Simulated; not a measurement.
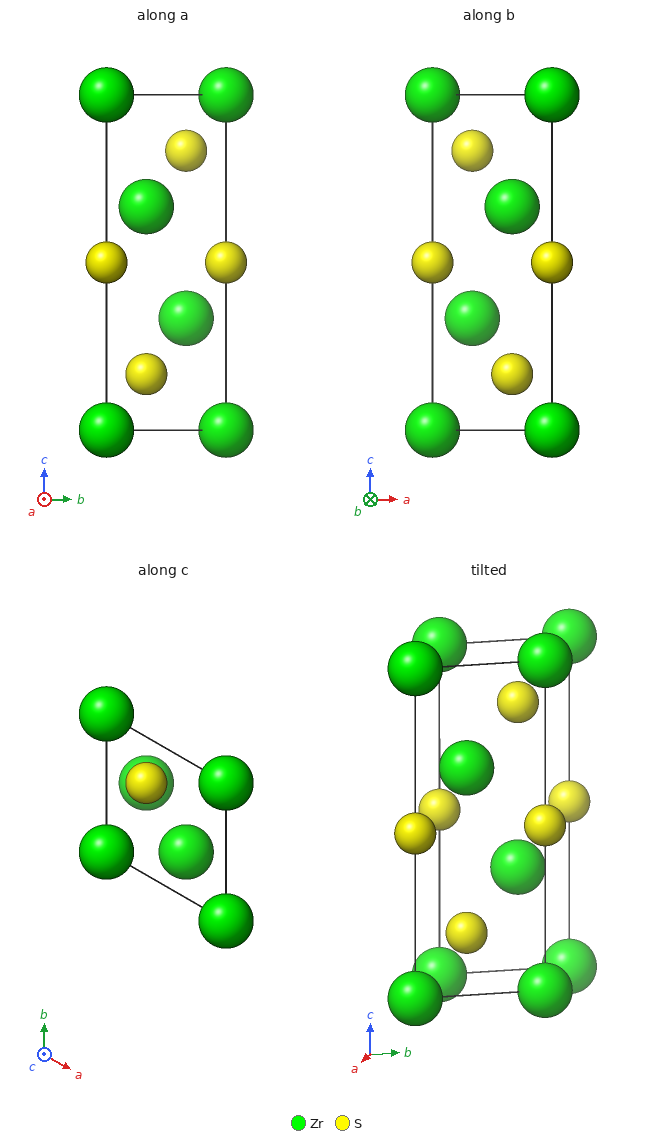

Figure: spheres-only view along the a axis, along the b axis, along the c axis and slightly off an axis. One unit cell is outlined, and atoms on its boundary appear in each equivalent place.

Lattice parameters: a = 3.7079 Å, b = 3.7079 Å, c = 9.0014 Å, α = 90.000°, β = 90.000°, γ = 120.000°.

> Transcribe the picture into a CIF in P1 with every atom of the cell.

```cif
data_structure
_symmetry_space_group_name_H-M 'P 1'
_symmetry_Int_Tables_number 1
_cell_length_a 3.7079
_cell_length_b 3.7079
_cell_length_c 9.0014
_cell_angle_alpha 90.000
_cell_angle_beta 90.000
_cell_angle_gamma 120.000
_cell_volume 107.17
loop_
_atom_site_label
_atom_site_type_symbol
_atom_site_fract_x
_atom_site_fract_y
_atom_site_fract_z
_atom_site_occupancy
Zr1 Zr 0.0000 0.0000 0.0000 1
S1 S 0.6667 0.3333 0.1667 1
Zr2 Zr 0.3333 0.6667 0.3333 1
S2 S 0.0000 0.0000 0.5000 1
Zr3 Zr 0.6667 0.3333 0.6667 1
S3 S 0.3333 0.6667 0.8333 1
```

It goes back to a structure type filled with these elements by a generator (whether the compound takes this form wasn't checked). It is drawn as it came out of a relaxation with DFT PBE, scalar-relativistic, plane waves, PAW.

Run time: a run of the PBE cell relaxation behind this (6 atoms in its input) took 27 s (wall time) on one thread of Intel Xeon 6975P-C (Granite Rapids), with a peak memory of 0.57 GiB. Command: `dft run input.yaml --threads 1 --pin off --max-ram 2560MiB --backend cpu --events-out ev --progress --plain --runs-dir out`. The host was shared with other jobs. The program was a development build.
